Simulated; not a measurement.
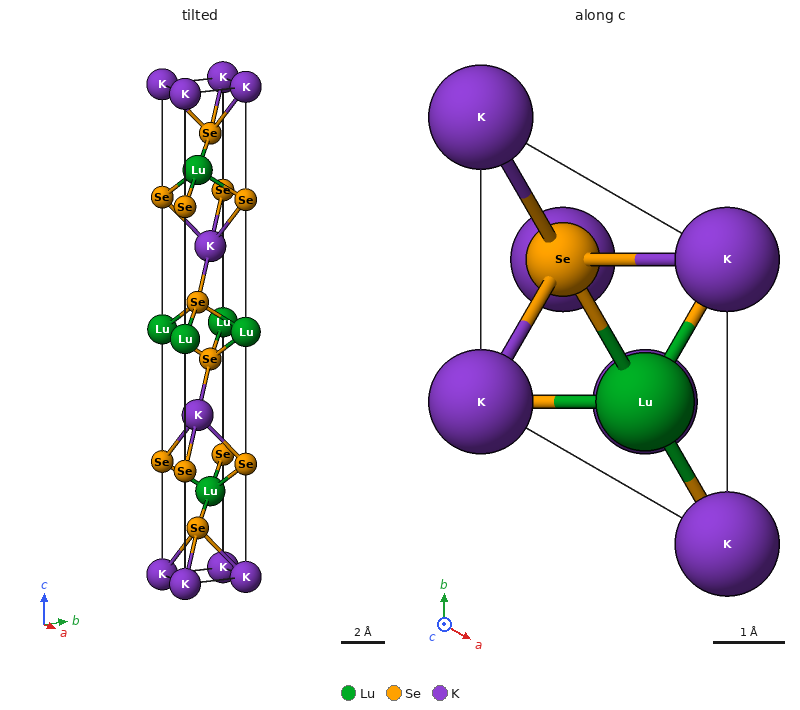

A ball-and-stick rendering, viewed slightly off an axis and along the c axis. The lines enclose the conventional unit cell; boundary atoms appear with their images. Cell: a = 4.03 Å, b = 4.03 Å, c = 23.06 Å, α = 90.00°, β = 90.00°, γ = 120.00°.

Shown is a generated cell, made by putting these elements into a known structure type (the compound may or may not exist in this form), as it stood before any relaxation. A calculation with the program used it as input.

> Notes on the structure:

The formula is KLuSe₂. The structure has R-3m (No. 166) symmetry and a rhombohedral (trigonal R) lattice. It has 12 atoms to the cell (3 K, 3 Lu, 6 Se). Lu is linked to six Se in an octahedral arrangement at about 2.8 Å. Se is coordinated by three Lu and three K in a distorted octahedral arrangement (about 2.8 Å to Lu, 3.3 Å to K). K is coordinated by six Se at about 3.3 Å. With all bonds counted the structure is a three-dimensional framework. Leaving out the bonds to K, what remains is LuSe2 layers parallel to (001).

All computed values are from DFT, PAW plane waves, r2SCAN. Settings: an energy cutoff of 500 eV, k-points about 0.26 Å⁻¹ apart, Gaussian smearing of 0.22 eV, no spin polarisation.

> Is the electronic structure metallic or gapped?

A semiconductor at this level, with a gap of 2.33 eV on the k-mesh.

> What net charge does each kind of atom have (Bader)?

K +0.80 e; Lu +1.91 e; Se -1.36 e.

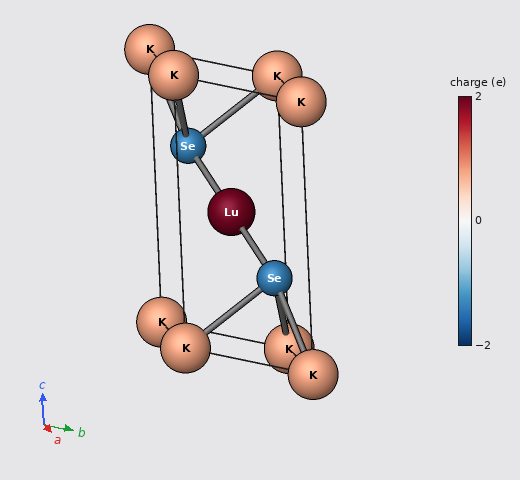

The atoms coloured by those charges. The run's cell of 4 atoms is drawn, so axes and origin can differ from the first picture.

> Has the structure come to rest?

No. The largest force is 0.96 eV/Å, on Se. The pressure is 3.4 GPa, so the cell would expand.

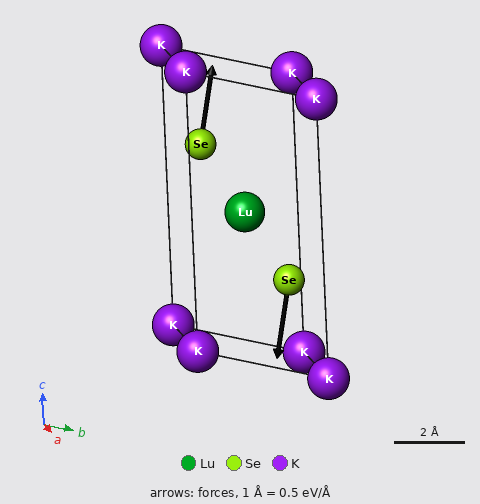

The forces as arrows. The run's cell of 4 atoms is drawn, so axes and origin can differ from the first picture.

Cost: the run behind this (4 atoms in its input) took 94 s of wall time on one thread (processor not recorded). The program was a development build.
